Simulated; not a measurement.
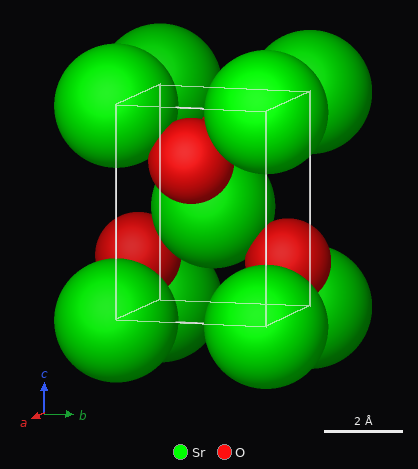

We look at a space-filling model of the crystal slightly off an axis. The frame is the conventional unit cell; atoms at its boundary are shown with their periodic copies.

SrO, space group Imm2 (No. 44), a = 3.861 Å, b = 4.037 Å, c = 5.585 Å, α = 90.00°, β = 90.00°, γ = 90.00°. Starting structure: a structure type filled with these elements by a generator (whether the compound takes this form wasn't checked). The cell was then strained or its atoms displaced on purpose. A calculation with the program used it as input.

This one geometry was computed with an electronic-structure code (DFT, plane waves, PAW) at three levels of theory: r2SCAN, PBE and HSE06. It was relaxed with r2SCAN and then strained.

> How does the band gap change with the level of theory?

PBE: a gap of 2.51 eV, indirect; r2SCAN: a gap of 2.88 eV, indirect; HSE06: a gap of 3.84 eV, indirect.

> Collect the results in a table.

| level | cutoff (eV) | k-mesh of the run's cell | gap (eV) | pressure (GPa) |
| --- | --- | --- | --- | --- |
| r2SCAN | 500 | 8×8×8 | 2.88 | -0.1 |
| PBE | 420 | 8×8×8 | 2.51 | 0.9 |
| HSE06 | 420 | 6×6×6 | 3.84 | -0.4 |

Gaps are taken on the k-mesh, the band path or extra points of each run.

Wall times with 2 atoms in the input: PBE single point, 2 s; r2SCAN single point, 4.1 s; HSE06 single point, 33 s. They ran on 4 threads (processor not recorded). The times give a sense of scale, and aren't a controlled comparison. The program was a development build.
